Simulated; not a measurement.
**AlGaAs2: a changed input and its effect**

System: AlGaAs2 (P3m1, 4 atoms in the cell).
Method of the first run: DFT PBE, scalar-relativistic, plane waves, PAW, no spin polarisation.

The structure was made by a generator, so it may or may not be a known phase. Text and figures count atoms from 1; the logs count them from 0 in places.

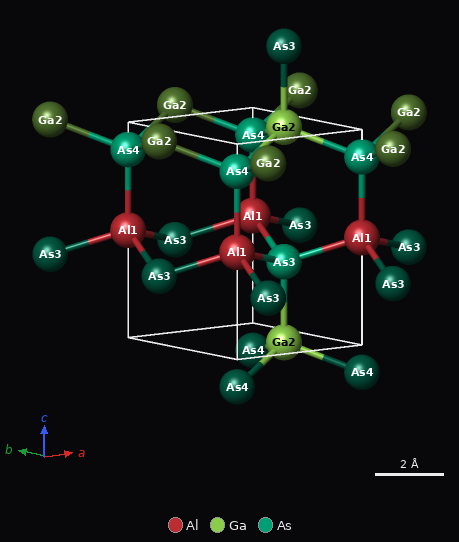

Fig. 1: The input geometry (ball-and-stick view of the cell of the calculation, seen at an oblique angle; neighbours outside the cell are drawn fainter; atoms are numbered from 1 in the order of the input). Near neighbours in the crystal (not all of them lie inside the picture): Al has 4 As at 2.48 to 2.49 Å; Ga has 4 As at 2.49 Å; As has 3 Al at 2.48 Å and 1 Ga at 2.49 Å; As has 1 Al at 2.49 Å and 3 Ga at 2.49 Å.

The input, the first run:
```yaml
crystal:
  lattice:
    - [4.0456758972, 2.89e-08, 0.0]
    - [-2.0228379736, 3.503658088, 0.0]
    - [0.0, 0.0, 6.659586]
  atoms:
    - { symbol: Al, position: [0.0, 0.0, 0.498812] }
    - { symbol: Ga, position: [0.6666666667, 0.3333333333, 0.000771] }
    - { symbol: As, position: [0.6666666667, 0.3333333333, 0.375359] }
    - { symbol: As, position: [0.0, 0.0, 0.873058] }
basis:
  ecutwfc: 420
kpoints:
  mp_grid: { grid: [12, 12, 4] }
hamiltonian:
  xc: pbe
scf:
  occupations: { method: gaussian, width: 0.02 }
output:
  forces: false
  stress: false
  eigenvalues: true
  eigenstates:
    kpoints:
      - [0.0, 0.0, 0.0]
      - [0.012877786, -0.006438893, 0.0]
      - [-0.012877786, 0.006438893, 0.0]
      - [0.0, 0.01115249, 0.0]
      - [0.0, -0.01115249, 0.0]
      - [0.0, 0.0, 0.021198121]
      - [0.0, 0.0, -0.021198121]
      - [0.00910597, 0.003333016, 0.0]
      - [-0.00910597, -0.003333016, 0.0]
      - [0.00910597, -0.004552985, 0.014989335]
      - [-0.00910597, 0.004552985, -0.014989335]
      - [0.0, 0.007886001, 0.014989335]
      - [0.0, -0.007886001, -0.014989335]
      - [0.007434993, 0.002721396, 0.012238741]
      - [-0.007434993, -0.002721396, -0.012238741]
      - [0.0, 0.0, 0.0]
      - [0.012877786, -0.006438893, 0.0]
      - [-0.012877786, 0.006438893, 0.0]
      - [0.0, 0.01115249, 0.0]
      - [0.0, -0.01115249, 0.0]
      - [0.0, 0.0, 0.021198121]
      - [0.0, 0.0, -0.021198121]
      - [0.00910597, 0.003333016, 0.0]
      - [-0.00910597, -0.003333016, 0.0]
      - [0.00910597, -0.004552985, 0.014989335]
      - [-0.00910597, 0.004552985, -0.014989335]
      - [0.0, 0.007886001, 0.014989335]
      - [0.0, -0.007886001, -0.014989335]
      - [0.007434993, 0.002721396, 0.012238741]
      - [-0.007434993, -0.002721396, -0.012238741]
    e_range: [-2.102254, 2.102254]
checkpoint:
  read: start.run
  write: ck
  compress: false
  write_wavefunctions: false
  write_every: 100000
```

Command:
```bash
dft run input.yaml --threads 1 --pin off --max-ram 3072MiB --backend cpu --events-out ev --progress --plain --runs-dir out
```

Hardware: 1 thread of Intel Xeon (Sapphire Rapids), 128 GiB of memory available, shared host.

Output, shortened to warnings, some set-up lines, iterations and results (the first run):
```
Warning: checkpoint.read: basis.xc_grid differs: saved 2, current 1 (points along each axis for each point of the dense box; where the key is left out runs that use forces, runs that use the stress, dielectric runs by a finite field, finite-displacement phonons, runs of phonons.displacement_patterns under a GGA or a meta-GGA, phonons by method: dfpt, dielectric runs by the response, runs on …
Basis set: ecut = 420 eV, 1811 PW (Γ)
Symmetry: 6 space group operations
k-points: 69 of 576 (time reversal used)
Initial density: read from a saved state, or passed on in memory by an earlier SCF of this step, an earlier step, the calling program or the single point that the run made first
[...]
SCF iter   1: F=—  HF=-14034.432094 eV  |F-HF|=—  |Δ(HF+E_count)|=         —  Δρ=4.58e-6  dr2=1.69e-8  ethr=1.72e-7  ⟨swp⟩=2.7  Hψ=12690  notcnv=0
SCF iter   2: F=-14034.432095 eV  HF=-14034.432094 eV  |F-HF|=2.48e-8  |Δ(HF+E_count)|=   1.33e-7  Δρ=3.13e-6  dr2=7.94e-9  ethr=3.68e-11  ⟨swp⟩=5.0  Hψ=6451  notcnv=0
SCF 1 converged in 2 iterations: F = -14034.432095 eV  dr2 = 7.94e-9
NSCF: frozen V_eff on 30 k-points
SCF converged after 2 iterations
Free energy (F): -14034.432095 eV
Harris-Foulkes:  -14034.432094 eV  (|F-HF|=2.48e-8)
Internal energy: -14034.432095 eV  (E = F + TS)
E sigma→0 (E₀):  -14034.432095 eV
Fermi energy:    7.174881 eV
--- Per-component energies (eV) ---
  E_band       = -605.651041
  E_kinetic    = 343.996547
  E_local      = -6475.992926  (includes V_loc(G=0)·N_el)
  E_nonlocal   = -905.624441
  E_hartree    = 3314.552554
  E_xc         = -266.418410
  E_vxc        = -244.406036  (∫ρ·V_xc dr)
  E_paw        = -6127.710138  (= ΣΔE_a)
  E_vpaw       = 47.270482  (= ΣTr[D̂ρ^β])
  E_aug_tail   = -0.000093  (compensation charges beyond the density's cutoff)
  E_ewald      = -3917.235188
  E_smearing   = -0.000000  (= −TS)
  E_closure    = 0.000000  (closes the sum)
  Σ components = -14034.432095   (vs F -14034.432095, Δ=0.00e0)
```

For the second run the input was changed thus:
```diff
-  ecutwfc: 420
+  ecutwfc: 500
-  xc: pbe
+  xc: r2scan
-    e_range: [-2.102254, 2.102254]
+    e_range: [-2.53241, 2.53241]
```

Predict how the results change.

The total energies belong to different methods, so their difference says nothing on which is more stable or more accurate. The gap on the mesh goes from 0.60 to 1.03 eV. The functional changes from PBE to r2SCAN. The plane waves at Γ go from 1811 to 2407. On the same kind of shared host the second run took about 2.8 times as long.

Output, shortened to warnings, some set-up lines, iterations and results (the second run):
```
Basis set: ecut = 500 eV, 2407 PW (Γ), exchange–correlation on 120×120×200 points (64 copies of the dense FFT grid, shifted against one another)
Symmetry: 6 space group operations
k-points: 69 of 576 (time reversal used)
Initial density: read from a saved state, or passed on in memory by an earlier SCF of this step, an earlier step, the calling program or the single point that the run made first
[...]
SCF iter   1: F=—  HF=-14061.932166 eV  |F-HF|=—  |Δ(HF+E_count)|=         —  Δρ=2.90e-6  dr2=8.95e-9  dr2_τ=1.37e-10  ethr=2.12e-7  ⟨swp⟩=2.9  Hψ=15545  notcnv=0
SCF iter   2: F=-14061.932166 eV  HF=-14061.932166 eV  |F-HF|=1.80e-9  |Δ(HF+E_count)|=   1.21e-7  Δρ=1.57e-6  dr2=3.97e-9  dr2_τ=1.88e-11  ethr=1.95e-11  ⟨swp⟩=5.0  Hψ=7800  …
SCF 1 converged in 2 iterations: F = -14061.932166 eV  dr2 = 3.97e-9
NSCF: frozen V_eff on 30 k-points
SCF converged after 2 iterations
Free energy (F): -14061.932166 eV
Harris-Foulkes:  -14061.932166 eV  (|F-HF|=1.80e-9)
Internal energy: -14061.932166 eV  (E = F + TS)
E sigma→0 (E₀):  -14061.932166 eV
Fermi energy:    7.165091 eV
--- Per-component energies (eV) ---
  E_band       = -635.265602
  E_kinetic    = 343.371335
  E_local      = -6482.109371  (includes V_loc(G=0)·N_el)
  E_nonlocal   = -902.947527
  E_hartree    = 3321.016956
  E_xc         = -246.718137
  E_vxc        = -258.053885  (∫ρ·V_xc dr)
  E_paw        = -6173.682187  (= ΣΔE_a)
  E_vpaw       = 9.424498  (= ΣTr[D̂ρ^β])
  E_aug_tail   = -0.000053  (compensation charges beyond the density's cutoff)
  E_vtau       = 13.014683  (kinetic-family band-sum trace: ∫τ·v_τ [+ j·A + Jᵃ·Aᵃ] dr)
  E_ewald      = -3917.235188
  E_core_change = -3.627993  (= ΣΔE_core)
  E_smearing   = -0.000000  (= −TS)
  E_closure    = 0.000000  (closes the sum)
  Σ components = -14061.932166   (vs F -14061.932166, Δ=0.00e0)
```

The two runs side by side:

```tsv
quantity	the first run	the second run
outcome	converged	converged
free energy per atom (eV)	−3508.6080	−3515.4830
gap on the mesh (eV)	0.60	1.03
irreducible k-points	69	69
plane waves at Γ	1811	2407
wall time (shared host)	12 s	32 s
```
